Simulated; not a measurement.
Run report: Sb, single-point calculation

- system: Sb (slab, 6 atoms in the cell)
- method: DFT, PBE, PAW with the program's default frozen-core files, scalar-relativistic, no spin polarisation

It belongs to a series of runs on one base structure; here: PAW files. Figures and captions count atoms from 1; the log counts them from 0 in places.

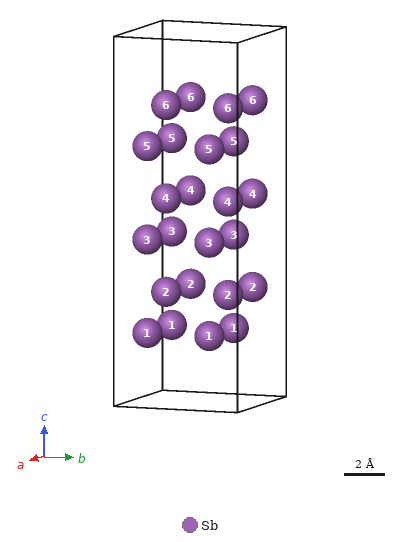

**Figure 1.** The structure as given in the input (spheres-only view of the 2 × 2 repeat of the cell, with the vacuum cut short, seen slightly off an axis; atoms are numbered from 1 in the order of the input).

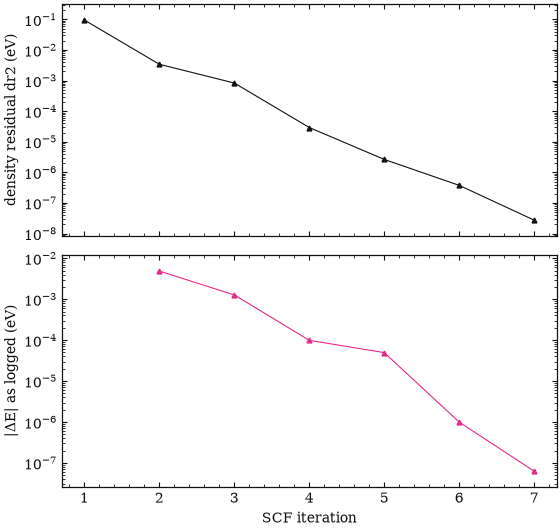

**Figure 2.** Convergence of the self-consistent field: density residual dr2 and size of the energy change against the SCF iteration. The residual falls at every step.

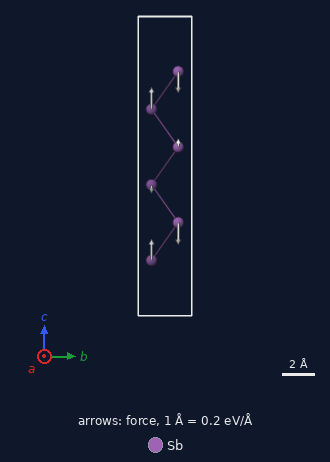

**Figure 3.** Forces on the atoms as white arrows (ball-and-stick view of the cell of the calculation, with the vacuum cut short, along the a axis). The largest act on Sb2, Sb5 (0.29 eV/Å); Sb1, Sb6 (0.27 eV/Å); Sb3, Sb4 (0.11 eV/Å). Atoms are counted from 1 in the order of the input and aren't labelled in the picture. The geometry is not a stationary point of this energy.

The input and output of the run follow.

**The input**
```yaml
crystal:
  lattice:
    - [3.3880510205, 0.0, 0.0]
    - [0.0, 3.3880510205, 0.0]
    - [0.0, 0.0, 27.9786]
  atoms:
    - { symbol: Sb, position: [0.25, 0.25, 0.2859333695] }
    - { symbol: Sb, position: [0.75, 0.75, 0.3715600217] }
    - { symbol: Sb, position: [0.25, 0.25, 0.4571866739] }
    - { symbol: Sb, position: [0.75, 0.75, 0.5428133261] }
    - { symbol: Sb, position: [0.25, 0.25, 0.6284399783] }
    - { symbol: Sb, position: [0.75, 0.75, 0.7140666305] }
kpoints:
  mp_grid: { grid: [10, 10, 1] }
scf:
  occupations: { method: fermi_dirac, width: 0.05 }
hamiltonian:
  xc: pbe
  pseudopotentials: { kind: paw }
output:
  forces: true
  stress: true
  eigenvalues: true
  populations: true
efield:
  axis: 3
  amplitude: 0
  dipole_correction: true
```

Launched with:
```bash
dft run input.yaml --threads 2 --pin off --max-ram 4096MiB --backend cpu --events-out ev --progress --plain --runs-dir out
```

**What the program printed**
```
Engine: dft, x86_64-unknown-linux-gnu
Pseudopotentials: kind: paw
Pseudopotential: Sb, paw, valence charge 15, recommended cutoff 420 eV (normal), Sb.paw
Functional definition: PBE
  parameter kappa = 0.804
  parameter beta = 0.06672455060314922
  exchange = pbe_x(kappa = kappa, mu = beta*pi^2/3)
  correlation = pbe_c(beta = beta)
Crystal: 6 atoms, lattice volume = 321.163 Å³
Basis set: ecut = 420 eV, 6273 PW (Γ), exchange–correlation on 48×48×384 points (8 copies of the dense FFT grid, shifted against one another)
Bands: 54, of which v1, the nominal top of the filled ones, is band 45 counted from 1 (44 counted from 0)
Symmetry: 8 space group operations
k-points: 21 of 100
Non-local potential: Sb, projectors of the file, l = 0: 2, l = 1: 2, l = 2: 2, l = 3: 2
PAW form: soft (Blöchl's): semilocal exchange-correlation on the pseudo side does not see the compensation charge
PAW one-centre angular grid: Sb, 590 points (default); XC on 64 Gauss nodes
Initial density: superposition of atomic densities (neutral atoms: chi_scale 0, normalization atom), corrected by the library's trained network
Initial wavefunctions: pseudopotential atomic-orbital guess
Functional: x = pbe(κ = 0.804, μ = 0.2195149727645171), c = pbe(β = 0.06672455060314922)
SCF iter   1: F=—  HF=-38904.610296 eV  |F-HF|=—  |Δ(HF+E_count)|=         —  Δρ=1.23e-3  dr2=9.57e-2  ethr=1.77e-3  p=0.000 e·Å  D=2.02e-13 V/Å  ΔV_dip=-0.00 eV  dr2_dipole=3.29e-6  V_vac-E_F(+/−)=4.43/4.43 eV  ⟨swp⟩=11.1  Hψ=5048  notcnv=0  defer=3
efield: sawtooth ramp at fractional position 0.9500 (placed from the atoms, in the widest stretch of the axis that holds none; the zero of the levels goes with the place), width 0.1000; the density the first Hamiltonian is built on has a dipole p = 0.000 e·Å; the dipole correction subtracts the counter field D = 2.02e-13 V/Å, which shifts the + side's vacuum level by -0.00 eV against the − side's; the planar-averaged density in the ramp window peaks in size at 3.7e-6 e/Å³
preconditioner: auto → LDOS  [metal: Δε(μ)=0.041 eV  Ē_g=7.083 eV  σ=0.050 eV  W_gap=0.20  n_scr=62 (ndim 8)  ℏωp=11.3 eV  f_vac=0.441  D(μ)=4.48/eV (n_scr^D=14)  β→1.0]
SCF iter   2: F=—  HF=-38904.605437 eV  |F-HF|=—  |Δ(HF+E_count)|=   4.86e-3  Δρ=1.05e-3  dr2=3.42e-3  ethr=1.06e-4  p=0.000 e·Å  D=4.82e-6 V/Å  ΔV_dip=-0.00 eV  dr2_dipole=3.12e-6  V_vac-E_F(+/−)=4.31/4.31 eV  ⟨swp⟩=3.0  Hψ=2384  notcnv=0  defer=34
SCF iter   3: F=—  HF=-38904.604165 eV  |F-HF|=—  |Δ(HF+E_count)|=   1.27e-3  Δρ=2.91e-4  dr2=8.34e-4  ethr=3.80e-6  p=-0.000 e·Å  D=-2.59e-6 V/Å  ΔV_dip=0.00 eV  dr2_dipole=1.59e-7  V_vac-E_F(+/−)=4.33/4.33 eV  ⟨swp⟩=2.0  Hψ=2051  notcnv=0  defer=34
SCF iter   4: F=—  HF=-38904.604066 eV  |F-HF|=—  |Δ(HF+E_count)|=   9.90e-5  Δρ=9.79e-5  dr2=2.93e-5  ethr=9.27e-7  p=0.000 e·Å  D=9.92e-7 V/Å  ΔV_dip=-0.00 eV  dr2_dipole=7.94e-9  V_vac-E_F(+/−)=4.32/4.32 eV  ⟨swp⟩=2.0  Hψ=1596  notcnv=0  defer=34
SCF iter   5: F=—  HF=-38904.604116 eV  |F-HF|=—  |Δ(HF+E_count)|=   4.96e-5  Δρ=2.79e-5  dr2=2.65e-6  ethr=3.25e-8  p=-0.000 e·Å  D=-5.64e-8 V/Å  ΔV_dip=0.00 eV  dr2_dipole=7.90e-10  V_vac-E_F(+/−)=4.32/4.32 eV  ⟨swp⟩=2.0  Hψ=2051  notcnv=0  defer=34
SCF iter   6: F=—  HF=-38904.604117 eV  |F-HF|=—  |Δ(HF+E_count)|=   9.98e-7  Δρ=8.77e-6  dr2=3.76e-7  ethr=2.95e-9  p=-0.000 e·Å  D=-1.61e-7 V/Å  ΔV_dip=0.00 eV  dr2_dipole=9.08e-10  V_vac-E_F(+/−)=4.32/4.32 eV  ⟨swp⟩=3.0  Hψ=2211  notcnv=0  defer=34
SCF iter   7: F=-38904.604117 eV  HF=-38904.604117 eV  |F-HF|=8.86e-9  |Δ(HF+E_count)|=   6.32e-8  Δρ=2.77e-6  dr2=2.74e-8  ethr=1.11e-10  p=-0.000 e·Å  D=-6.27e-8 V/Å  ΔV_dip=0.00 eV  dr2_dipole=4.24e-11  V_vac-E_F(+/−)=4.32/4.32 eV  ⟨swp⟩=10.5  Hψ=4975  notcnv=0
SCF 1 converged in 7 iterations: F = -38904.604117 eV  dr2 = 2.74e-8
  greatest PAW one-centre occupation: 0.996 electrons in one spin orbital (limit 2), on the Sb atom at site 1 (counted from 0), in its partial waves of l = 2
SCF converged after 7 iterations
Free energy (F): -38904.604117 eV
Harris-Foulkes:  -38904.604117 eV  (|F-HF|=8.86e-9)
Internal energy: -38904.567904 eV  (E = F + TS)
E sigma→0 (E₀):  -38904.586010 eV
Entropy (-TS):   -0.036213 eV (-6.036 meV/atom)
Fermi energy:    3.719677 eV
Dipole field:    D = 0.000007 V/Å  (p = 0.000012 e·Å, saw-weighted, corrected)
Work function:   Φ+ = 4.3174 eV   Φ− = 4.3175 eV
Levels:          The Fermi level and band energies are counted from a zero that moves with the ramp; work functions are not
--- Per-component energies (eV) ---
  E_band       = -1573.888183
  E_kinetic    = 1234.197684
  E_local      = -80547.326166  (includes V_loc(G=0)·N_el)
  E_nonlocal   = 2167.405637
  E_hartree    = 39550.152293
  E_xc         = -828.149104
  E_vxc        = -573.796713  (∫ρ·V_xc dr)
  E_paw        = -27445.375183  (= ΣΔE_a)
  E_vpaw       = -2954.675824  (= ΣTr[D̂ρ^β])
  E_aug_tail   = -0.000009  (compensation charges beyond the density's cutoff)
  E_efield     = 0.000000  (sawtooth field / dipole correction)
  E_vefield    = 0.000000  (∫n·V_field dr)
  E_ewald      = 26964.526945
  E_smearing   = -0.036213  (= −TS)
  E_closure    = -0.000000  (closes the sum)
  Σ components = -38904.604117   (vs F -38904.604117, Δ=0.00e0)
--- Forces (eV/Å), atoms counted from 1 ---
  atom   1  Sb     0.00000000    -0.00000000     0.27470521
  atom   2  Sb    -0.00000000     0.00000000    -0.28530088
  atom   3  Sb    -0.00000000     0.00000000    -0.11307116
  atom   4  Sb     0.00000000    -0.00000000     0.11307090
  atom   5  Sb     0.00000000     0.00000000     0.28530099
  atom   6  Sb    -0.00000000     0.00000000    -0.27470516
  max |Σ_I F_I| component: 1.05e-7 eV/Å
--- Stress (GPa, compression-positive) ---
       -1.196032       0.000000      -0.000000
        0.000000      -1.196032       0.000000
       -0.000000       0.000000      -0.483591
  P = ⅓ Tr σ = -0.9586 GPa (-9.586 kbar)
--- Band table (eV; the first three rows and the last of 21) ---
  k-point 0: bands = ["-25.7109", "-25.7108", "-25.6848", "-25.6844", "-25.6608", "-25.6608", "-25.6588", "-25.6588", "-25.6404", "-25.6402", "-25.6341", "-25.6166", "-25.6041", "-25.5844", "-25.5836", "-25.5836", "-25.5652", "-25.5483", "-25.5444", "-25.5444", "-25.4014", "-25.4013", "-25.3581", "-25.3581", "-25.3355", "-25.3355", "-25.3347", "-25.3347", "-25.3347", "-25.3347", "-8.9125", "-8.4189", "-7.6169", "-6.6094", "-5.4581", "-4.3584", "-0.5081", "0.9587", "2.7436", "4.2377", "4.2377", "4.5734", "4.7585", "4.7585", "5.5838", "5.5838", "6.2571", "6.5869", "6.5869", "7.4811", "7.6432", "7.6432", "7.7341", "8.1083"]
  k-point 1: bands = ["-25.7065", "-25.7063", "-25.6828", "-25.6824", "-25.6622", "-25.6606", "-25.6602", "-25.6587", "-25.6424", "-25.6423", "-25.6295", "-25.6126", "-25.6026", "-25.5838", "-25.5835", "-25.5829", "-25.5672", "-25.5493", "-25.5474", "-25.5443", "-25.3969", "-25.3969", "-25.3562", "-25.3562", "-25.3371", "-25.3371", "-25.3367", "-25.3367", "-25.3346", "-25.3346", "-8.7837", "-8.2920", "-7.4941", "-6.4952", "-5.3627", "-4.2991", "-0.3902", "0.9637", "2.4297", "3.2428", "3.7183", "4.0891", "4.3674", "4.8816", "4.9501", "5.4688", "5.6957", "6.2540", "6.6817", "6.8972", "7.4363", "7.7113", "7.8515", "8.0096"]
  k-point 2: bands = ["-25.6982", "-25.6980", "-25.6743", "-25.6741", "-25.6656", "-25.6650", "-25.6587", "-25.6584", "-25.6478", "-25.6472", "-25.6199", "-25.6052", "-25.5992", "-25.5838", "-25.5809", "-25.5772", "-25.5719", "-25.5548", "-25.5514", "-25.5446", "-25.3872", "-25.3872", "-25.3492", "-25.3492", "-25.3417", "-25.3417", "-25.3412", "-25.3412", "-25.3344", "-25.3343", "-8.3992", "-7.9146", "-7.1319", "-6.1648", "-5.1043", "-4.1814", "-0.1050", "0.5710", "1.2037", "1.8091", "2.4129", "2.9308", "4.0261", "4.2341", "4.7497", "5.2417", "5.5361", "5.7919", "6.0173", "6.9429", "7.2449", "7.5394", "7.8754", "8.2326"]
  k-point 20: bands = ["-25.6862", "-25.6862", "-25.6811", "-25.6811", "-25.6804", "-25.6804", "-25.6535", "-25.6535", "-25.6101", "-25.6101", "-25.6041", "-25.6041", "-25.5975", "-25.5975", "-25.5517", "-25.5517", "-25.5503", "-25.5503", "-25.5262", "-25.5262", "-25.3720", "-25.3720", "-25.3505", "-25.3505", "-25.3505", "-25.3505", "-25.3225", "-25.3225", "-25.3028", "-25.3028", "-3.8341", "-3.8341", "-3.7259", "-3.7259", "-3.3177", "-3.3177", "-0.9390", "-0.9390", "-0.4049", "-0.4049", "0.4423", "0.4423", "1.4878", "1.4878", "2.5349", "2.5349", "2.6364", "2.6364", "3.2939", "3.2939", "3.6458", "3.6458", "4.2357", "4.2357"]
--- Löwdin populations: 6 sites ---
  site symbol       q [e]
     0     Sb     15.0023
     1     Sb     14.8779
     2     Sb     14.9506
     3     Sb     14.9506
     4     Sb     14.8779
     5     Sb     15.0023
  spilling = 0.003762 (of n_electrons = 90.000000)
```

**File populations.tsv**
```
# site	symbol	l	j	q
# orbitals = lowdin
# n_electrons = 90.000000
# spilling = 0.003762
0	Sb	0_5S	-	1.909569
0	Sb	1_5P	-	3.093738
0	Sb	2_4D	-	9.998951
1	Sb	0_5S	-	1.928567
1	Sb	1_5P	-	2.950441
1	Sb	2_4D	-	9.998879
2	Sb	0_5S	-	1.915075
2	Sb	1_5P	-	3.036754
2	Sb	2_4D	-	9.998739
3	Sb	0_5S	-	1.915075
3	Sb	1_5P	-	3.036753
3	Sb	2_4D	-	9.998739
4	Sb	0_5S	-	1.928567
4	Sb	1_5P	-	2.950440
4	Sb	2_4D	-	9.998879
5	Sb	0_5S	-	1.909569
5	Sb	1_5P	-	3.093737
5	Sb	2_4D	-	9.998951
```

**Key numbers**

| quantity | value |
| --- | --- |
| outcome | converged |
| electrons treated | 90 |
| free energy | −38904.6041 eV |
| Fermi energy | 3.720 eV |
| largest force (length of the vector) | 0.285 eV/Å |
| hardware | 2 threads of Intel Xeon (Sapphire Rapids), 64 GiB of memory available, shared host |
| wall time | 12 s (CPU time 24 s) |
| peak memory | 0.68 GiB |
